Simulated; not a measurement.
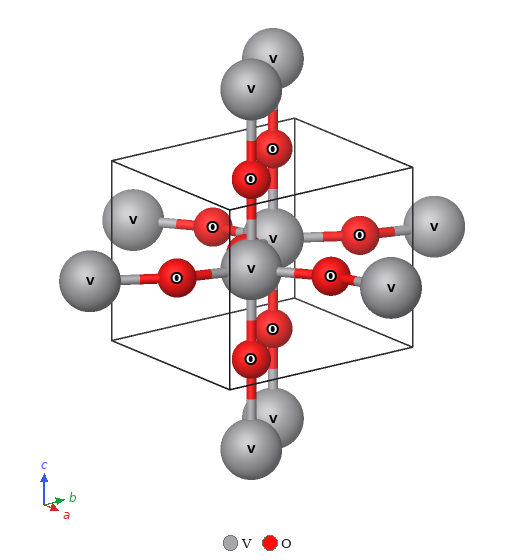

The crystal in a ball-and-stick representation, seen slightly off an axis. The lines enclose the conventional unit cell; boundary atoms appear with their images. Outside the box, the atoms bonded to those within are drawn. Cell: a = 6.07 Å, b = 6.07 Å, c = 3.65 Å, α = 90.00°, β = 90.00°, γ = 120.00°.

Provenance: a structure type filled with these elements by a generator (whether the compound takes this form wasn't checked). Earlier steps of the study may have refined or changed the cell and positions. It was run through an electronic-structure code as a DFT input.

### Explain the picture.

The formula is V$_{2}$O$_{5}$. The symmetry is that of P-62m (No. 189), on a primitive hexagonal lattice. One cell contains 2 V, 5 O, 7 atoms in all. Around each V lie five O in a trigonal bipyramidal arrangement at about 1.8 Å. Each O has two V at about 1.8 Å. The bonds build a three-dimensional framework.

Results below were computed with an electronic-structure code, DFT PBE+U, scalar-relativistic, plane waves, PAW; the settings were a kinetic-energy cutoff of 420 eV, a 6×6×10 sampling of the Brillouin zone, Gaussian smearing of 0.01 eV, U_eff = 3.25 eV on V d, no spin polarisation.

### What is the electronic character?

A semiconductor at this level, with a gap of 0.31 eV, indirect.

### What net charge does each kind of atom have (Bader)?

V +2.34 e; O -0.93 e.

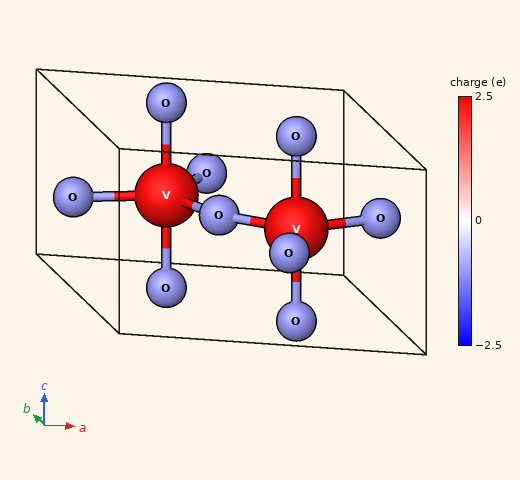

The atoms coloured by those charges. The run's cell of 7 atoms is drawn.

### Has the structure come to rest?

No. The largest force is 0.04 eV/Å, on O. The pressure is 0.5 GPa, so the cell would expand.

The PBE+U single point behind this (7 atoms in its input) needed 2.9 min (wall time) on one thread of Arm Neoverse V1, with a peak memory of 0.84 GiB. Launch command: `dft run input.yaml --threads 1 --pin off --max-ram 2560MiB --backend cpu --events-out ev --progress --plain --runs-dir out`. The host was shared, so the time is rough. The program was a development build.
